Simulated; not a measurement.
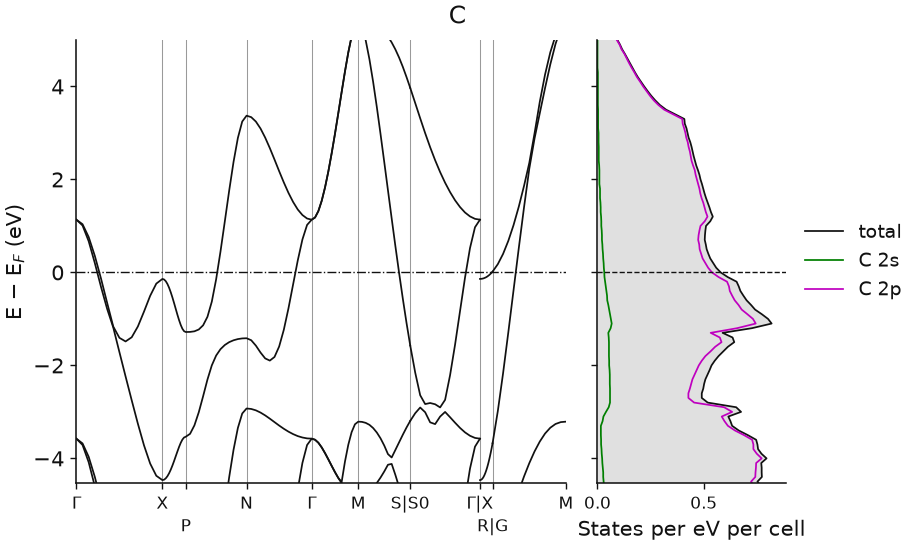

Band structure and density of states. Energies are counted from the Fermi level. The partial curves are projected on Löwdin-orthogonalised atomic shells.

> What lattice type does the k path imply?

A body-centred tetragonal lattice: the path Γ–X–P–N–Γ–M–S|S0–Γ|X–R|G–M runs through the special points of its Brillouin zone.

System: C, space group I-4m2 (No. 119), 3 atoms in the cell.

```
C
1.0
    -1.23077    1.23077    3.21803
     1.23077   -1.23077    3.21803
     1.23077    1.23077   -3.21803
C
3
Direct
  0.63767 0.13767 0.50000
  0.86233 0.36233 0.50000
  0.50000 0.50000 0.00000
```

DFT PBE, scalar-relativistic, plane waves, PAW, no spin polarisation, 26×26×26 k mesh.

> Metal, semiconductor or insulator?

A metal: 2 bands cross the Fermi level along this path.

> What carries the states at the Fermi level?

By projected weight, the states within 0.3 eV of the Fermi level are C 2p almost alone.

> Which levels at N lie nearest to the Fermi level?

At N the nearest levels lie 1.42 eV below and 3.37 eV above the Fermi level.

> What is the density of states at the Fermi level?

The density of states at the Fermi level is about 0.59 per eV and cell (mean within 0.25 eV), or 0.2 per atom.

The structure is an invented one, so it need not be a known or stable phase.

The PBE single point behind this (3 atoms in its input) took 1.8 min (wall time) on one thread of Intel Xeon at 2.7 GHz, with a peak memory of 0.71 GiB. Launch command: `dft run input.yaml --threads 1 --pin off --max-ram 2560MiB --backend cpu --events-out ev --progress --plain --runs-dir out`. The host was shared, and the program was a development build.
